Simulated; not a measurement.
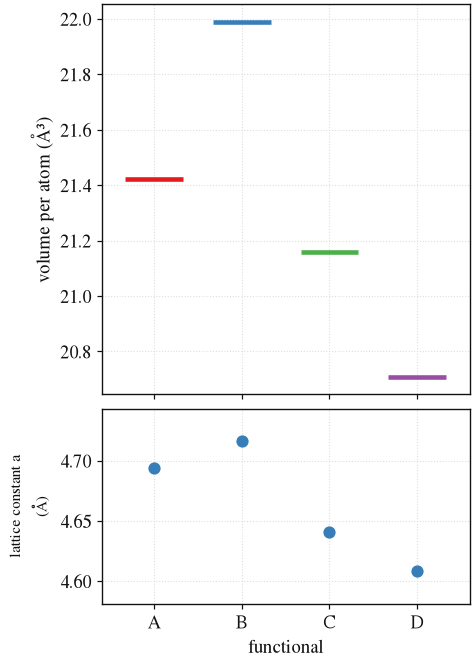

The plot gives the computed volume per atom by functional, with the lattice constant a below, for PtS₂. The labels are replaced by letters. In alphabetical order the cases are: LDA; PBE; PBEsol; r2SCAN.

How it was computed, with an electronic-structure code: relaxed lattice of one prototype by several density functionals, zero stress, symmetry kept, spin-unpolarised plane waves.

prototype anatase; atoms in cell 6; periodic directions 3.

### Which letter stands for which functional?

A: r2SCAN (21.4 Å³); B: PBE (22.0 Å³); C: PBEsol (21.2 Å³); D: LDA (20.7 Å³).

Timing: 4 timed runs behind this (inputs of 6 atoms) needed 26 to 35 s of wall time each, on 2 threads of AMD EPYC 7R13 (Zen 3). The hosts were shared, and the program was a development build.
